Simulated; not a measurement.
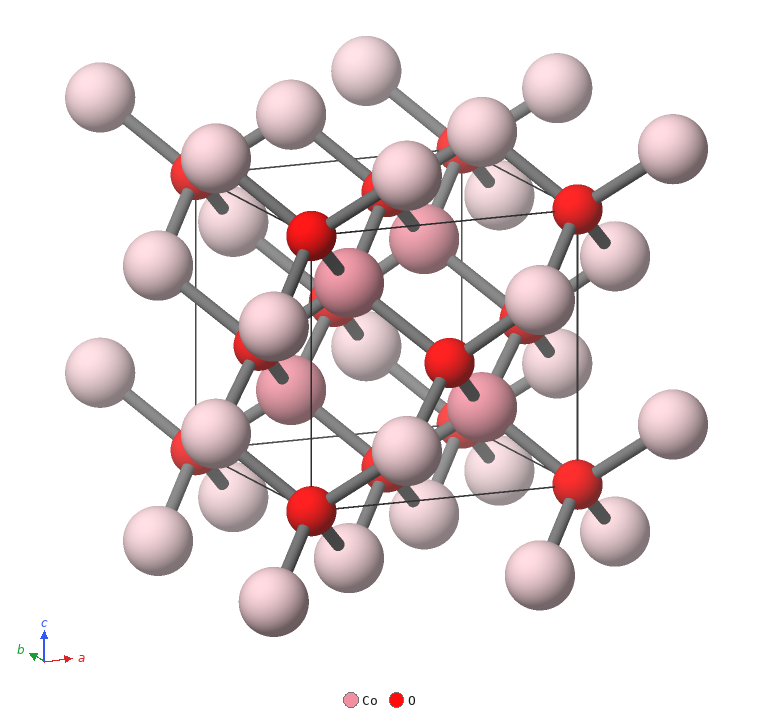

Crystal structure, ball-and-stick style, seen slightly off an axis. Atoms at the boundary of the conventional unit cell (the box) are drawn once for each face, edge or corner they touch. Every bond is drawn to its end, so some atoms lie outside the box, in fainter colours. Cell: a = 4.53 Å, b = 4.53 Å, c = 4.42 Å, α = 90.00°, β = 90.00°, γ = 90.00°.

The structure comes from a structure type filled with these elements by a generator (whether the compound takes this form wasn't checked). The cell was then strained or its atoms displaced on purpose. It went into a calculation with the program.

Caption:

Answer. The material is CoO. The lattice is base-centred monoclinic and the space group C2 (No. 5). Atoms per cell: 8 (4 Co, 4 O). The Co atoms are each bonded to four O in a distorted tetrahedral arrangement at about 1.8 to 2.1 Å. Each O atom is coordinated by four Co in a distorted tetrahedral arrangement at about 1.8 to 2.1 Å. The bonds build a three-dimensional framework.

Level of theory and settings: unnamed code, DFT PBE, scalar-relativistic, plane waves, PAW, a basis cut at 420 eV, k-points about 0.33 Å⁻¹ apart, Gaussian smearing of 0.05 eV, collinear spins.

Which atoms carry magnetic moments in this run, and how do they order?

Answer. The state reached is antiferromagnetic. Sizes: Co 2.0 μB; net moment 0.0 μB in the run's cell of 4 atoms.

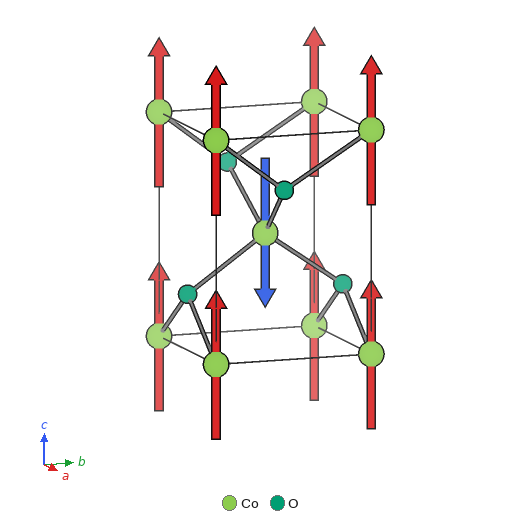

Site moments above 0.25 μB as arrows, small induced ones on non-metal atoms left out (red along the largest or up, blue against, purple across). The run's cell of 4 atoms is drawn in a reduced setting, so axes and origin can differ from the first picture.

What is the band gap, if any?

Answer. No gap: in this calculation bands cross the Fermi level.

Has the structure come to rest?

Answer. No. The largest force is 1.73 eV/Å, on O. The pressure is 1.7 GPa, so the cell would expand. The stress isn't hydrostatic: its largest component is 4.5 GPa in size.

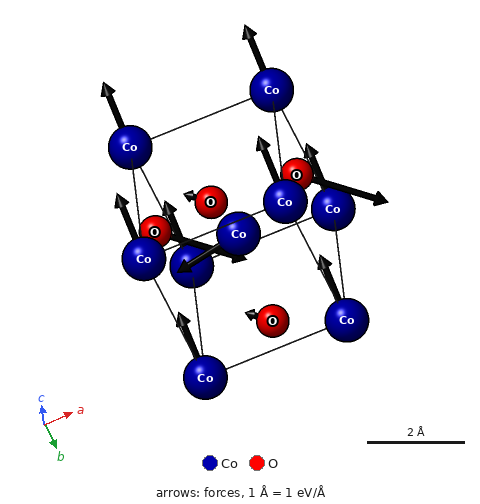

The forces as arrows. The run's cell of 4 atoms is drawn in a reduced setting, so axes and origin can differ from the first picture.

Timing: the PBE single point behind this (4 atoms in its input) took 64 s of wall time on 2 threads of Arm Neoverse V2, with a peak memory of 1.2 GiB. The command was `dft run input.yaml --threads 2 --pin off --max-ram 2662MiB --backend cpu --events-out ev --progress --plain --runs-dir out`. The host was shared, and the program was a development build.
